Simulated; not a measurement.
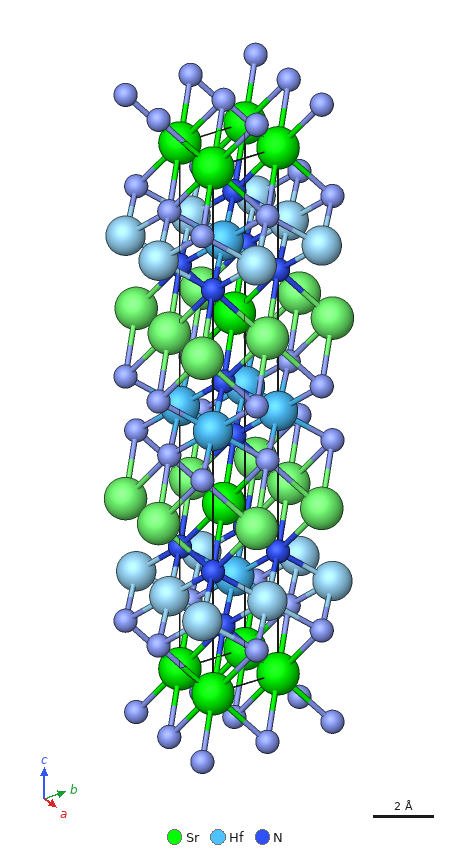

Ball-and-stick drawing of the structure, looking slightly off an axis. The conventional unit cell is drawn as a box. Outside the box, the atoms bonded to those within are drawn, in fainter colours.

SrHfN2, α-NaFeO₂ type, space group R-3m (No. 166), a = 3.341 Å, b = 3.341 Å, c = 18.250 Å, α = 90.00°, β = 90.00°, γ = 120.00°. It goes back to a structure type filled with these elements by a generator (whether the compound takes this form wasn't checked). The cell was then strained or its atoms displaced on purpose. The program was used for an electronic-structure calculation on it.

This one geometry was computed with an electronic-structure code (DFT, plane waves, PAW) at three levels of theory: HSE06, r2SCAN and PBE. It was relaxed with r2SCAN and then strained.

**Which level gives the highest pressure at this volume, and what does that say about its equilibrium volume?**

Highest: PBE (-2.3 GPa), which points to the largest equilibrium volume. Lowest, with the smallest volume: HSE06 (-5.1 GPa) and r2SCAN (-4.8 GPa). Levels within 0.5 GPa of each other can't be told apart.

**How does the band gap change with the level of theory?**

PBE: a gap of 0.24 eV, indirect; r2SCAN: a gap of 0.58 eV, indirect; HSE06: a gap of 1.13 eV, indirect.

**Collect the results in a table.**

| level | cutoff (eV) | k-mesh of the run's cell | gap (eV) | pressure (GPa) |
| --- | --- | --- | --- | --- |
| HSE06 | 420 | 6×6×6 | 1.13 | -5.1 |
| r2SCAN | 500 | 8×8×8 | 0.58 | -4.8 |
| PBE | 420 | 8×8×8 | 0.24 | -2.3 |

Gaps are taken on the k-mesh or band path of each run.

Wall times with 4 atoms in the input: PBE single point, 1.8 s; r2SCAN single point, 4.3 s; HSE06 single point, 84 s. They ran on 4 threads (processor not recorded). Each time covers all that its run computed. The program was a development build.
